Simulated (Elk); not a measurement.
Single-point calculation, with input and output: Ti

The run: single-point calculation of Ti (8 atoms in the cell). Method and program: DFT, LDA (Perdew-Wang), all-electron APW+lo, core hole, Dirac cores, scalar-relativistic bands, no spin polarisation (Elk 11.2.3 (patched build)).

The structure was built on a prototype by a generator; it need not be a known phase. It belongs to a series of runs on one base structure; here: hole of 0.5 electron in 2p3/2 of atom 1 (Ti).

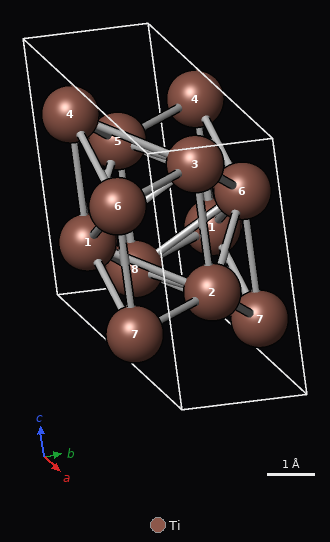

**Figure 1.** The structure as given in the input (ball-and-stick view of the reduced cell, seen at an oblique angle; atoms are numbered from 1 in the order of the input). An atom can appear more than once, as a periodic image. Near neighbours in the periodic cell (some may lie outside the picture): Ti has 12 Ti at 2.90 to 2.92 Å.

Input file (elk.in):
```
tasks
  0

xctype
  3

rgkmax
  7.0

gmaxvr
  12.0

lmaxapw
  8

lmaxo
  6

lmaxi
  3

nrmtscf
  1.5

nempty
  5

epspot
  1e-06

epsengy
  1e-05

maxscl
  120

lradstp
  4

swidth
  0.003

sppath
  './'

avec
  -8.26627210483 4.77253442492 8.92757387322
  8.26627210483 -4.77253442492 8.92757387322
  2.75542403493 4.77253442492 -8.92757387322

atoms
  2
  'Ti_h1.in'
  1
  0.958333333000 0.291666667000 0.000000000000   0.000 0.000 0.000
  'Ti.in'
  7
  0.458333333000 0.791666667000 0.000000000000   0.000 0.000 0.000
  0.458333333000 0.291666667000 0.500000000000   0.000 0.000 0.000
  0.958333333000 0.791666667000 0.500000000000   0.000 0.000 0.000
  0.541666667000 0.208333333000 0.000000000000   0.000 0.000 0.000
  0.041666667000 0.708333333000 0.000000000000   0.000 0.000 0.000
  0.041666667000 0.208333333000 0.500000000000   0.000 0.000 0.000
  0.541666667000 0.708333333000 0.500000000000   0.000 0.000 0.000

ngridk
  9 9 9
```

Launched with:
```bash
OMP_NUM_THREADS=2 elk
```

Standard output:
```
┌─────────────────────────────────┐
│ Elk code version 11.2.3 started │
└─────────────────────────────────┘

┌──────────────────┐
│ Current task : 0 │
└──────────────────┘

Info(findsymcrys): atomic basis shift (lattice) :
  0.4166666700E-01  0.7083333330       0.000000000
See GEOMETRY.OUT for new atomic positions

┌──────────────────┐
│ Elk code stopped │
└──────────────────┘
```

INFO.OUT (set-up, first and last loops):
```
┌─────────────────────────┐
│ Elk code version 11.2.3 │
└─────────────────────────┘

All units are atomic (Hartree, Bohr, etc.)

┌─────────────────────────────────────────────────┐
│ Ground-state run starting from atomic densities │
└─────────────────────────────────────────────────┘

Lattice vectors :
  -8.266272105       4.772534425       8.927573873
   8.266272105      -4.772534425       8.927573873
   2.755424035       4.772534425      -8.927573873

Reciprocal lattice vectors :
  0.1039776467E-16  0.6582650587      0.3518976934
  0.5700742633      0.3291325294      0.3518976934
  0.5700742633      0.9873975881      0.7046444398E-17

Unit cell volume      :    939.2062016
Brillouin zone volume :   0.2641062346

Muffin-tin inner radius fraction :   0.1000000000E-01

Nuclei treated as point charges

Species : 1 (Ti_h1)
 parameters loaded from : Ti_h1.in
 name : titanium
 nuclear charge    :   -22.00000000
 electronic charge :    22.00000000
 atomic mass :    87256.20317
 muffin-tin radius :    2.600000000
 number of radial points in muffin-tin :    749
 inner part over the whole radius :   0.9767884305E-02
 number on inner part of muffin-tin    :    533
 approximate nuclear radius :   0.6805665174E-04
 number of mesh points to nuclear radius :    257
 atomic positions (lattice), magnetic fields (Cartesian) :
  1 :   0.00000000  0.00000000  0.00000000    0.00000000  0.00000000  0.00000000

Species : 2 (Ti)
 parameters loaded from : Ti.in
 name : titanium
 nuclear charge    :   -22.00000000
 electronic charge :    22.00000000
 atomic mass :    87256.20317
 muffin-tin radius :    2.600000000
 number of radial points in muffin-tin :    749
 inner part over the whole radius :   0.9767884305E-02
 number on inner part of muffin-tin    :    533
 approximate nuclear radius :   0.6805665174E-04
 number of mesh points to nuclear radius :    257
 atomic positions (lattice), magnetic fields (Cartesian) :
  1 :   0.50000000  0.50000000  0.00000000    0.00000000  0.00000000  0.00000000
  2 :   0.50000000  0.00000000  0.50000000    0.00000000  0.00000000  0.00000000
  3 :   0.00000000  0.50000000  0.50000000    0.00000000  0.00000000  0.00000000
  4 :   0.58333333  0.91666667  0.00000000    0.00000000  0.00000000  0.00000000
  5 :   0.08333333  0.41666667  0.00000000    0.00000000  0.00000000  0.00000000
  6 :   0.08333333  0.91666667  0.50000000    0.00000000  0.00000000  0.00000000
  7 :   0.58333333  0.41666667  0.50000000    0.00000000  0.00000000  0.00000000

Total number of atoms per unit cell :    8
Total muffin-tin volume :    588.9774131
 ratio of muffin-tin to unit cell volume :   0.6271012820

Spin treatment :
 spin-unpolarised

Number of Bravais lattice symmetries :    8
Number of crystal symmetries         :    4
Crystal has no inversion symmetry
Complex Hermitian eigensolver will be used

k-point grid :      9     9     9
k-point offset :    0.000000000       0.000000000       0.000000000
k-point set is reduced with full crystal symmetry group
Total number of k-points :      225

Muffin-tin radius times maximum |G+k| :    7.000000000
 using average radius
Maximum |G+k| for APW functions       :    2.692307692
Maximum (1/2)|G+k|²                   :    3.624260355
Maximum |G| for potential and density :    12.00000000
Constant for pseudocharge density :    8
 order of it for each species :   15  15
 order of it for pair densities of each species (exact exchange by exxq0 0: 15) :   10  10
Radial integration step length :    4

G-vector grid sizes :     50    50    42
Number of G-vectors :    27371

Maximum angular momentum used for
 APW functions            :    8
 outer part of muffin-tin :    6
 inner part of muffin-tin :    3

Total nuclear charge    :   -176.0000000
Total core charge       :    79.50000000
Total valence charge    :    96.50000000
Total excess charge     :    0.000000000
Total electronic charge :    176.0000000

Effective Wigner radius, rₛ :    1.084059762

Number of empty states         :     40
Total number of valence states :     89
Total number of core states    :     80

Third-order local-orbitals added for an l without core states : T
Total number of local-orbitals :    144

Exchange-correlation functional :      3     0     0
 Perdew-Wang/Ceperley-Alder, Phys. Rev. B 45, 13244 (1992)
 gradient requirement :    0
 local density approximation (LDA)

Smearing type :    3
 Fermi-Dirac
Smearing width :   0.3000000000E-02
Effective electronic temperature (K) :    947.3250744

Mixing type :    3
 Broyden mixing, J. Phys. A: Math. Gen. 17, L317 (1984)

Kohn-Sham potential initialised from atomic data

┌──────────────────────────────┐
│ Self-consistent loop started │
└──────────────────────────────┘

┌─────────────────┐
│ Loop number : 1 │
└─────────────────┘

Energies :
 Fermi                       :     0.18755097817200
 sum of occupied eigenvalues :     -3988.4964721785
 electron kinetic            :      6856.4186916987
 core electron kinetic       :      6308.6424644611
 Coulomb                     :     -13344.157249292
 Coulomb potential           :     -10428.996843309
 nuclear-nuclear             :     -1141.9103370396
 electron-nuclear            :     -14017.078418834
 Hartree                     :      1814.8315065817
 Madelung                    :     -8129.6588276374
 xc potential                :     -415.91832056852
 exchange                    :     -306.48148797066
 correlation                 :     -14.376896586992
 electron entropic           :    -0.74278445822588E-02
 total energy                :     -6808.6043699953

Charges :
 core                        :    79.50000000
 valence                     :    96.50000000
 interstitial                :    10.06166170
 muffin-tins (core leakage)
  species : 1 (Ti_h1)
   atom 1                    :    21.26477782     ( -0.7345834536E-06)
  species : 2 (Ti)
   atom 1                    :    20.69429093     ( -0.7732167209E-06)
   atom 2                    :    20.66096762     ( -0.7732173639E-06)
   atom 3                    :    20.66096762     ( -0.7732173639E-06)
   atom 4                    :    20.67209558     ( -0.7732169145E-06)
   atom 5                    :    20.67209558     ( -0.7732169145E-06)
   atom 6                    :    20.65657157     ( -0.7732167813E-06)
   atom 7                    :    20.65657157     ( -0.7732167813E-06)
 total in muffin-tins        :    165.9383383
 total calculated charge     :    175.9987266
 total charge                :    176.0000000
 error                       :   0.1273350220E-02

┌─────────────────┐
│ Loop number : 2 │
└─────────────────┘

Energies :
 Fermi                       :     0.18801219136992
 sum of occupied eigenvalues :     -3988.5645128392
 electron kinetic            :      6856.6698422495
 core electron kinetic       :      6308.7066289098
 Coulomb                     :     -13344.361144487
 Coulomb potential           :     -10428.978806681
 nuclear-nuclear             :     -1141.9103370396
 electron-nuclear            :     -14017.508765663
 Hartree                     :      1815.0579582156
 Madelung                    :     -8129.8717411469
 xc potential                :     -416.25554840817
 exchange                    :     -306.49648967839
 correlation                 :     -14.377392477268
 electron entropic           :    -0.74356120075171E-02
 total energy                :     -6808.5726200053

Charges :
 core                        :    79.50000000
 valence                     :    96.50000000
 interstitial                :    10.05176987
 muffin-tins (core leakage)
  species : 1 (Ti_h1)
   atom 1                    :    21.20165112     ( -0.7345837982E-06)
  species : 2 (Ti)
   atom 1                    :    20.69934093     ( -0.7732172733E-06)
   atom 2                    :    20.67146087     ( -0.7732168452E-06)
   atom 3                    :    20.67146087     ( -0.7732168452E-06)
   atom 4                    :    20.68507125     ( -0.7732168470E-06)
   atom 5                    :    20.68507125     ( -0.7732168470E-06)
   atom 6                    :    20.66708692     ( -0.7732166836E-06)
   atom 7                    :    20.66708692     ( -0.7732166836E-06)
 total in muffin-tins        :    165.9482301
 total calculated charge     :    175.9987232
 total charge                :    176.0000000
 error                       :   0.1276802833E-02

RMS change in Kohn-Sham potential (target) :   0.1014943679     (  0.1000000000E-05)
Absolute change in total energy (target)   :   0.3174999002E-01 (  0.1000000000E-04)

[... loops left out ...]

┌──────────────────┐
│ Loop number : 35 │
└──────────────────┘

Energies :
 Fermi                       :     0.25373692046083
 sum of occupied eigenvalues :     -3981.9759745963
 electron kinetic            :      6868.1734264687
 core electron kinetic       :      6308.9826050657
 Coulomb                     :     -13354.151518820
 Coulomb potential           :     -10424.289645122
 nuclear-nuclear             :     -1141.9103370396
 electron-nuclear            :     -14042.160541295
 Hartree                     :      1829.9193595140
 Madelung                    :     -8142.0066962592
 xc potential                :     -425.85975594302
 exchange                    :     -307.46804474873
 correlation                 :     -14.412198202902
 electron entropic           :    -0.88547380570654E-02
 total energy                :     -6807.8671900412

Charges :
 core                        :    79.50000000
 valence                     :    96.50000000
 interstitial                :    9.364809490
 muffin-tins (core leakage)
  species : 1 (Ti_h1)
   atom 1                    :    20.92916682     ( -0.7345849333E-06)
  species : 2 (Ti)
   atom 1                    :    20.81533974     ( -0.7732199840E-06)
   atom 2                    :    20.81341737     ( -0.7732200942E-06)
   atom 3                    :    20.81341737     ( -0.7732200942E-06)
   atom 4                    :    20.81931514     ( -0.7732192273E-06)
   atom 5                    :    20.81931514     ( -0.7732192273E-06)
   atom 6                    :    20.81260947     ( -0.7732198988E-06)
   atom 7                    :    20.81260947     ( -0.7732198988E-06)
 total in muffin-tins        :    166.6351905
 total calculated charge     :    175.9985565
 total charge                :    176.0000000
 error                       :   0.1443530309E-02

RMS change in Kohn-Sham potential (target) :   0.9426400844E-06 (  0.1000000000E-05)
Absolute change in total energy (target)   :   0.4332683602E-05 (  0.1000000000E-04)

Convergence targets achieved

┌──────────────────┐
│ Loop number : 36 │
└──────────────────┘

Energies :
 Fermi                       :     0.25373687712330
 sum of occupied eigenvalues :     -3981.9759822340
 electron kinetic            :      6868.1734229712
 core electron kinetic       :      6308.9826026055
 Coulomb                     :     -13354.151519476
 Coulomb potential           :     -10424.289644404
 nuclear-nuclear             :     -1141.9103370396
 electron-nuclear            :     -14042.160543361
 Hartree                     :      1829.9193609246
 Madelung                    :     -8142.0066972737
 xc potential                :     -425.85976080110
 exchange                    :     -307.46804484330
 correlation                 :     -14.412198206359
 electron entropic           :    -0.88547392244329E-02
 total energy                :     -6807.8671942934

Charges :
 core                        :    79.50000000
 valence                     :    96.50000000
 interstitial                :    9.364809458
 muffin-tins (core leakage)
  species : 1 (Ti_h1)
   atom 1                    :    20.92916755     ( -0.7345848339E-06)
  species : 2 (Ti)
   atom 1                    :    20.81533489     ( -0.7732200480E-06)
   atom 2                    :    20.81341647     ( -0.7732196323E-06)
   atom 3                    :    20.81341647     ( -0.7732196323E-06)
   atom 4                    :    20.81931778     ( -0.7732195737E-06)
   atom 5                    :    20.81931778     ( -0.7732195737E-06)
   atom 6                    :    20.81260979     ( -0.7732201599E-06)
   atom 7                    :    20.81260979     ( -0.7732201599E-06)
 total in muffin-tins        :    166.6351905
 total calculated charge     :    175.9985565
 total charge                :    176.0000000
 error                       :   0.1443530277E-02

┌──────────────────────────────┐
│ Self-consistent loop stopped │
└──────────────────────────────┘

Wrote STATE.OUT
```

File EVALCORE.OUT:
```
Species :    1 (Ti_h1), atom :    1
 n =  1, l =  0, k =  1 :   -178.9896233
 n =  2, l =  0, k =  1 :   -19.75342860
 n =  2, l =  1, k =  1 :   -16.61155422
 n =  2, l =  1, k =  2 :   -16.39500361

Species :    2 (Ti), atom :    1
 n =  1, l =  0, k =  1 :   -177.9505256
 n =  2, l =  0, k =  1 :   -19.19981412
 n =  2, l =  1, k =  1 :   -15.97831107
 n =  2, l =  1, k =  2 :   -15.76676760

Species :    2 (Ti), atom :    2
 n =  1, l =  0, k =  1 :   -177.9510274
 n =  2, l =  0, k =  1 :   -19.20039272
 n =  2, l =  1, k =  1 :   -15.97888089
 n =  2, l =  1, k =  2 :   -15.76733798

Species :    2 (Ti), atom :    3
 n =  1, l =  0, k =  1 :   -177.9510274
 n =  2, l =  0, k =  1 :   -19.20039272
 n =  2, l =  1, k =  1 :   -15.97888089
 n =  2, l =  1, k =  2 :   -15.76733798

Species :    2 (Ti), atom :    4
 n =  1, l =  0, k =  1 :   -177.9506463
 n =  2, l =  0, k =  1 :   -19.19994998
 n =  2, l =  1, k =  1 :   -15.97844514
 n =  2, l =  1, k =  2 :   -15.76690187

Species :    2 (Ti), atom :    5
 n =  1, l =  0, k =  1 :   -177.9506463
 n =  2, l =  0, k =  1 :   -19.19994998
 n =  2, l =  1, k =  1 :   -15.97844514
 n =  2, l =  1, k =  2 :   -15.76690187

Species :    2 (Ti), atom :    6
 n =  1, l =  0, k =  1 :   -177.9511823
 n =  2, l =  0, k =  1 :   -19.20067208
 n =  2, l =  1, k =  1 :   -15.97914614
 n =  2, l =  1, k =  2 :   -15.76760411

Species :    2 (Ti), atom :    7
 n =  1, l =  0, k =  1 :   -177.9511823
 n =  2, l =  0, k =  1 :   -19.20067208
 n =  2, l =  1, k =  1 :   -15.97914614
 n =  2, l =  1, k =  2 :   -15.76760411
```

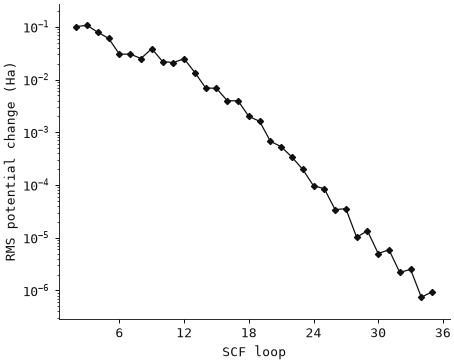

**Figure 2.** Convergence of the self-consistent field: RMS potential change against the SCF loop. The residual falls almost steadily, with no more than small rises.

Key numbers:

| quantity | value |
| --- | --- |
| outcome | converged |
| space group (tolerance 0.01 Å) | P6₃/mmc (194) |
| total energy | −6807.867194 hartree |
| Fermi energy | 0.253737 hartree |
| hardware | 2 threads of Intel Xeon @ 2.90GHz (Ice Lake), 64 GiB of memory available, shared host |
| wall time | 16 min (CPU time 29 min) |
| peak memory | 0.29 GiB |
